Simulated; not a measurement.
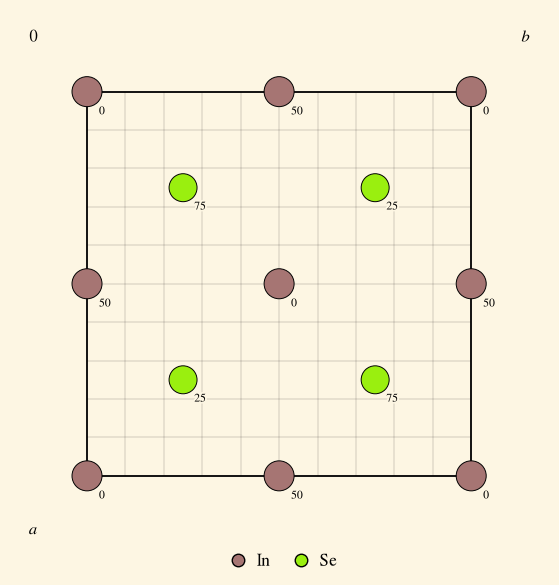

Plan of a unit cell projected along c (a down the page, b across); the numbers are heights in hundredths of c, and atoms on the cell's edges are repeated. The grid marks tenths of a and b. Source: the geometry relaxed (final pressure about 14 GPa) with the program, DFT, PAW plane waves, r2scan; the starting structure was generated, so it need not be a known form of this composition. All values are computed from the atomic coordinates in the standard setting (tolerance 0.002 Å).

a = 5.995 Å, b = 5.995 Å, c = 5.995 Å, α = 90.00°, β = 90.00°, γ = 90.00°.

Question: What does the cell contain?

Answer: 4 In, 4 Se: InSe, Z = 4.

Question: Which space group?

Answer: No. 216, F-43m, face-centred cubic.

Question: Give the fractional coordinates of all atoms, to two places.

Answer:
```
atom     x     y     z
  In  0.00  0.00  0.00
  Se  0.25  0.25  0.75
  In  0.00  0.50  0.50
  Se  0.25  0.75  0.25
  In  0.50  0.00  0.50
  Se  0.75  0.25  0.25
  In  0.50  0.50  0.00
  Se  0.75  0.75  0.75
```

Run time: the run behind this (2 atoms in its input) took 37 s of wall time on 2 threads (processor not recorded). The command was `dft run input.yaml --threads 2 --pin off --max-ram 2560MiB --backend cpu --events-out ev --progress --plain --runs-dir out`. The program was a development build.
